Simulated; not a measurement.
# Transmission past a defect: Al wire along [100], 5 atoms a period, Mn in place of one Al, part 2 of 5

What does the defect do to the conductance?

DFT PBE, plane waves, PAW; relaxation of a wire's period (the session's first sound run).

So far. Step 2 (Relaxing the period): The cell's length comes to 3.750 Å with spin left out.

## 3. The wire at its relaxed period

This step: DFT PBE, plane waves, PAW; channels and complex bands of a perfect wire.

At the relaxed period the Bloch states of the perfect wire are found at each energy: those that move forward count the open channels, and those that decay describe how a disturbance dies away inside the wire itself. An energy step of 0.035 eV is under the 0.039 eV that the program asks for its thermal average at 300 K.

Input file input.yaml:

```yaml
crystal:
  lattice:
    - [10.84, 0.0, 0.0]
    - [0.0, 10.84, 0.0]
    - [0.0, 0.0, 3.7496834318]
  atoms:
    - { symbol: Al, position: [0.5, 0.5, 0.0] }
    - { symbol: Al, position: [0.320362543, 0.5, 0.5] }
    - { symbol: Al, position: [0.5, 0.320362543, 0.5] }
    - { symbol: Al, position: [0.5, 0.679637457, 0.5] }
    - { symbol: Al, position: [0.679637457, 0.5, 0.5] }
kpoints:
  mp_grid: { grid: [1, 1, 22] }
scf:
  occupations: { method: fermi_dirac, width: 0.05 }
hamiltonian:
  xc: pbe
output:
  transmission:
    e_range: [-1.26, 1.26]
    de: 0.035
    kmesh: [1, 1]
    reduced_basis: true
    leads: [[0, 0]]
basis:
  ecutwfc: "350 eV"
```

On the command line:

```bash
> dft run input.yaml --threads 4 --pin off --max-ram 16384MiB --backend cpu --events-out ev --progress --plain --runs-dir out
```

Numbers of over 12 decimals in the logs are rounded to 6 here.

The program printed:

```text
Warning: basis.ecutwfc = 350 eV is below the records' recommended 420 eV, and the density's cutoff is lower with it unless basis.ecutrho_ratio is high enough to keep the records' density cutoff: compare with a run at a higher cutoff
[...]
Crystal: 5 atoms, lattice volume = 440.609 Å³
Basis set: ecut = 350 eV, 6559 PW (Γ)
Bands: 13, of which v1, the nominal top of the filled ones, is band 8 counted from 1 (7 counted from 0)
Symmetry: 16 space group operations
[...]
k-points: 12 of 22
[...]
SCF iter   1: F=—  HF=-2682.384982 eV  |F-HF|=—  |Δ(HF+E_count)|=         —  Δρ=1.56e-3  dr2=2.45e-2  ethr=1.77e-3  ⟨swp⟩=9.9  Hψ=1261  notcnv=0
[...]
SCF iter   7: F=-2682.391545 eV  HF=-2682.391545 eV  |F-HF|=2.58e-9  |Δ(HF+E_count)|=   1.19e-8  Δρ=4.16e-7  dr2=3.51e-9  ethr=6.67e-10  ⟨swp⟩=4.6  Hψ=538  notcnv=0
SCF 1 converged in 7 iterations: F = -2682.391545 eV  dr2 = 3.51e-9
[...]
transmission: 5 of 30 steps passed
transmission: 10 of 30 steps passed
[...]
transmission: 30 of 30 steps passed
SCF converged after 7 iterations
Free energy (F): -2682.391545 eV
[...]
Internal energy: -2682.373935 eV  (E = F + TS)
E sigma→0 (E₀):  -2682.382740 eV
Entropy (-TS):   -0.017610 eV (-3.522 meV/atom)
Fermi energy:    -1.879906 eV
[...]
--- Band table (eV; the first three rows and the last of 12) ---
  k-point 0: bands = [... 4 lower, -3.6962, -2.9269, -1.5009, -1.3928, -1.3928, 0.4434, 0.4434, 0.7632, ... 1 higher]
  k-point 1: bands = [... 4 lower, -3.6789, -2.9101, -1.7850, -1.3758, -1.3758, 0.4422, 0.4422, 1.0817, ... 1 higher]
  k-point 2: bands = [... 4 lower, -3.6286, -2.8595, -2.3887, -1.3261, -1.3261, 0.3940, 0.3940, 1.1923, ... 1 higher]
  k-point 11: bands = [... 4 lower, -3.6952, -3.6952, -2.6355, -2.2565, -1.6821, -0.7073, -0.0409, -0.0409, ... 1 higher]
--- Transmission ---
  basis      : 861 plane waves across, 5 finite elements along
  points     : 1, standing for a mesh of 1 x 1
  filling    : by the input's occupations and mesh, since the crystals that have channels conduct as metals do. If one of these is a semiconductor, that mesh has misplaced its level
  energies   : 73 from -1.260000 to 1.260000 eV about the Fermi level, 0.035000 eV apart; the leads are filled to 0.000000 eV, and channels, transmission and decay are at 0.000000 eV
  crystal 0  : Al5, at the sites [0, 0], period 3.7497 Å: whole cells are its period
    offset         : up to 0.0000 Å between an atom of the period and one for which it stands
    filled         : 48.7 meV over the level at which it is neutral
    channels       : 4.000000e0 a spin
    conductance    : 2.6372e14 S/m² at 300 K; may be off by some 0.0 % by where its bands' edges are placed, 0.0 % from the distance to neutral
```

Wall time 51 s (4 threads of Arm Neoverse V1, shared host); peak memory 0.96 GiB.

This step gave:

```
energy at zero smearing                                  : -2682.3827 eV
channels at the energy nearest the Fermi level, one spin : 4
conductance of the lead as this run defines it           : 4.000 G₀
band gap                                                 : 0 eV
```

Open channels of the lead, one spin against energy, zero at the Fermi level:

```csv
energy (eV),"open channels of the lead, one spin"
-1.190,5
-1.085,5
-1.015,6
-0.910,6
-0.805,6
-0.700,5
-0.595,5
-0.490,5
-0.385,5
-0.315,4
-0.210,4
-0.105,4
0.000,4
0.105,4
0.210,3
0.315,3
0.385,2
0.490,4
0.595,4
0.700,4
0.805,0
0.910,0
1.015,0
1.085,4
1.190,5
```

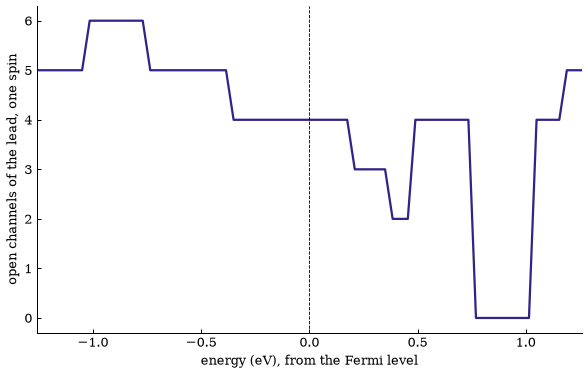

Open channels of the lead, one spin, plotted against energy.

The slowest values at each energy, most degenerate partners merged, listed up to 1.5 1/Å. Table of Im kz of the slowest decaying states by energy, zero at the Fermi level:

| energy (eV) | decay 1 (Å⁻¹) | decay 2 (Å⁻¹) | decay 3 (Å⁻¹) | decay 4 (Å⁻¹) |
| --- | --- | --- | --- | --- |
| -1.015 | 0.687 | 0.989 | 1.08 | 1.09 |
| -0.490 | 0.121 | 0.559 | 0.913 | 1.02 |
| 0.000 | 0.163 | 0.174 | 0.399 | 0.836 |
| 0.490 | 0.0441 | 0.152 | 0.181 | 0.223 |
| 1.015 | 0.00472 | 0.0833 | 0.0892 | 0.229 |

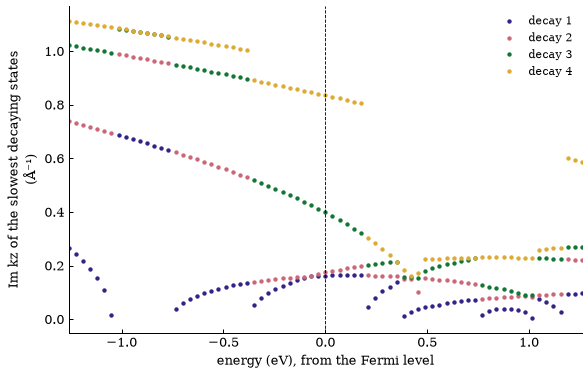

Im kz of the slowest decaying states against energy.

By hand: the program gives 2.6372 × 10^14 S/m² over the cell's cross-section of 117.51 Å² = 1.175 × 10^-18 m², so one cell conducts 3.099 × 10^-4 S. Divided by G0 = 2e²/h = 7.748 × 10^-5 S this is 4.00 G0, a resistance of 3.23 kΩ.

At the computed energy nearest the Fermi level there are 4 channels a spin, and the thermal average gives 4.00 G₀.

(Continued in part 3 of 5.)

[Logs are printed without paths, hosts, clocks, repeated set-up lines and the standing remarks that a program may print on its own settings, such as how far it seeks lower states.]

[Hosts, paths, dates, database ids (printed as entryN), source tags and the programs' standing remarks are cut or masked in the printed files.]
